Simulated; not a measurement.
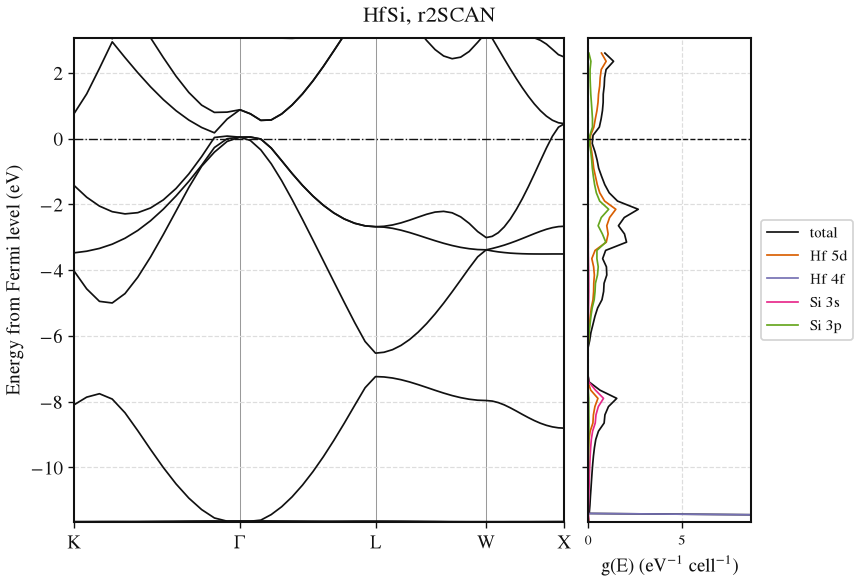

Band structure and density of states of HfSi, space group Fm-3m (No. 225), 2 atoms in the cell. DFT with r2SCAN, PAW plane waves, no spin polarisation, 11×11×11 k mesh, 500 eV cutoff, Fermi-Dirac smearing of 0.1 eV. Energies are counted from the Fermi level. The partial curves are projected on Löwdin-orthogonalised atomic shells.

A metal: bands cross the Fermi level along this path. The density of states at the Fermi level is about 0.26 per eV and cell (mean within 0.25 eV), or 0.13 per atom. By projected weight, the states within 0.3 eV of the Fermi level are Hf 5d (55 %) and Si 3p (40 %). Over the range shown, the centre of the Hf 4f weight lies 11.6 eV below the Fermi level, and the shell is essentially full.

The structure was built from a prototype or by substitution, so it need not be a known phase. The cell is at 27 GPa in this functional. Spin-orbit coupling is left out, which matters for Hf.

Cost: the run behind this (2 atoms in its input) took 23 s of wall time on one thread (processor not recorded). The program was a development build.
